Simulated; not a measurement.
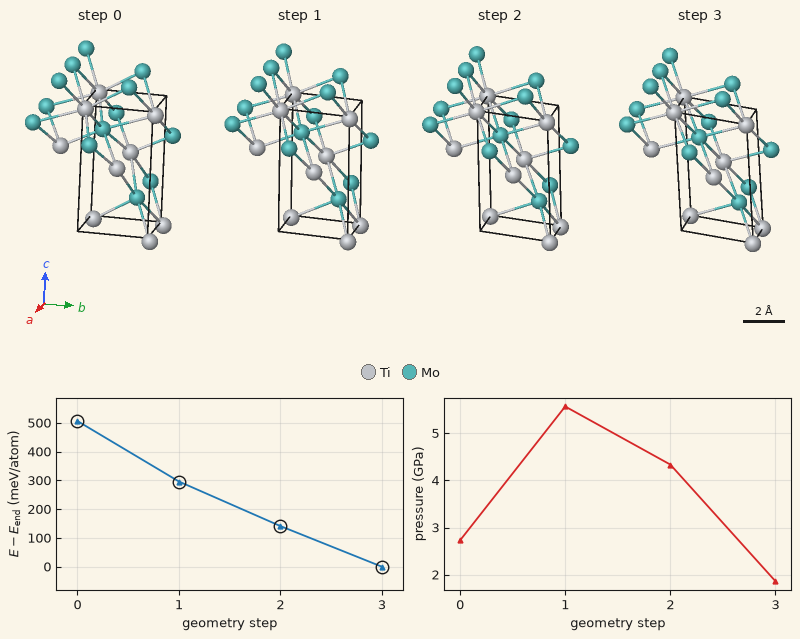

Frames of a relaxation of crystalline TiMo (a generated structure, set up in P1) (coarse preliminary run), marked on the history of the run. The picture is a ball-and-stick view of the cell of the calculation, reduced to other axes, seen slightly off an axis. Lengths and directions refer to the drawn axes.

The calculation used DFT PBE, scalar-relativistic, plane waves, PAW. Settings: plane-wave cutoff 420 eV; k-point mesh 8 × 8 × 8; occupations gaussian; smearing width 0.2 eV; no spin polarisation; cell and atoms relaxed; force threshold 0.025 eV/Å; at most 60 steps.

**What happens along the run?**

The run was cut off at its time limit before it had confirmed the relaxation, so the last structure need not be the relaxed one. A Mo atom moves most relative to the cell: 0.24 Å along [1 1 0]. By element the largest moves are Mo 0.24 Å, Ti 0.22 Å. The volume changes by −4.7 %, with a 3.621 → 3.529 Å (−2.5 %), b 3.719 → 3.804 Å (+2.3 %), c 6.271 → 5.899 Å (−5.9 %), α 92.6° → 102.1°, β 103.8° → 103.6°, γ 119.0° → 112.4°. Among the contacts that change: Mo–Ti 2.221 → 2.567 Å, Mo–Ti 2.834 → 2.526 Å, Mo–Ti 2.839 → 2.546 Å, Mo–Ti 2.306 → 2.571 Å. Among the angles between lasting bonds that change: Ti–Mo–Ti 95.3° → 74.4°, Mo–Ti–Mo 94.9° → 74.3°, Ti–Mo–Ti 94.7° → 75.2°. The space group stays P1 (No. 1). Over 3 geometry steps the energy falls by 506 meV per atom. Largest force component: 2.5 eV/Å at the start, 0.4 eV/Å at the end. Pressure: 2.73 GPa at the start and 1.86 GPa at the end. From step 0 to 1: Ti and Mo atoms move most (0.13 Å), volume −4.2 %, energy −210 meV per atom. From step 1 to 2: a Mo atom moves most (0.09 Å), volume −0.8 %, energy −155 meV per atom. From step 2 to 3: a Mo atom moves most (0.06 Å), volume +0.2 %, energy −141 meV per atom.

Run time: the PBE cell relaxation behind this (4 atoms in its input) was stopped at its time limit after 5 min of wall time on one thread of Arm Neoverse V1, with a peak memory of 0.68 GiB. Command: `dft run input.yaml --threads 1 --pin off --max-ram 2048MiB --backend cpu --events-out ev --progress --plain --runs-dir out`. The host was shared, so the time is rough. The program was a development build.
